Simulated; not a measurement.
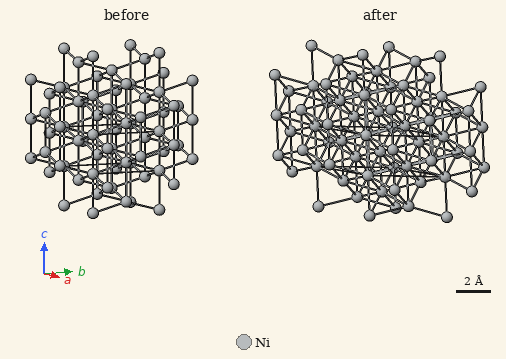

The structure of solid Ni (a generated structure, set up in I4_1/amd) before (left) and after (right) a relaxation, at one scale.

A ball-and-stick model of the conventional cell (2 times the calculation's cell), repeated 1 × 1 × 2 with one cell outlined, seen slightly off an axis. Lengths and directions refer to the drawn axes.

Phase: beta-Sn type.

Theory: DFT, PBE, plane waves (420 eV) with PAW, scalar-relativistic. Settings: plane-wave cutoff 420 eV; k-point mesh 15 × 15 × 10; occupations fermi dirac; smearing width 0.05 eV; collinear spin; cell and atoms relaxed; force threshold 0.01 eV/Å; at most 60 steps.

> What changed between the two?

The run was cut off at its time limit before the relaxation converged, so the last structure is only a point on the way. The energy falls by 401 meV per atom in 20 accepted moves (23 points after the start). Largest force component: 0.001 eV/Å at the start, 0.027 eV/Å at the end. The pressure goes from 7.99 to −0.48 GPa. The line search rejected the trial steps at points 11, 17 of the run, counted from 0. The SCF was repeated once at an unchanged geometry on a basis and grid sized afresh for the cell, which shifted the energy by 73.0 meV per atom at most. The largest moves relative to the cell, 0.057 Å, are those of Ni atoms. The drawn cell changes as follows: a = b 4.382 → 4.707 Å (+7.4 %), c 2.393 → 2.450 Å (+2.4 %), α 90.0° → 94.1°, β 90.0° → 94.1°, γ 90.0° → 54.8°; the volume changes by −3.8 %. Among the contacts that change: Ni–Ni 3.322 → 2.487 Å, Ni–Ni 2.271 → 2.443 Å, Ni–Ni 2.393 → 2.450 Å. New near contacts form: Ni–Ni (3.32 → 2.49 Å). Bond angles that change, for instance: Ni–Ni–Ni 94.0° → 132.9°, Ni–Ni–Ni 94.0° → 61.4°, Ni–Ni–Ni 94.0° → 121.4°. The space group (tolerance 0.01 Å) goes from I4_1/amd (No. 141) to C2/c (No. 15). Cost: 30 min on 1 thread of Intel(R) Xeon(R) Platinum 8259CL CPU @ 2.50GHz (Skylake/Cascade Lake) (shared host), peak memory 0.87 GiB.
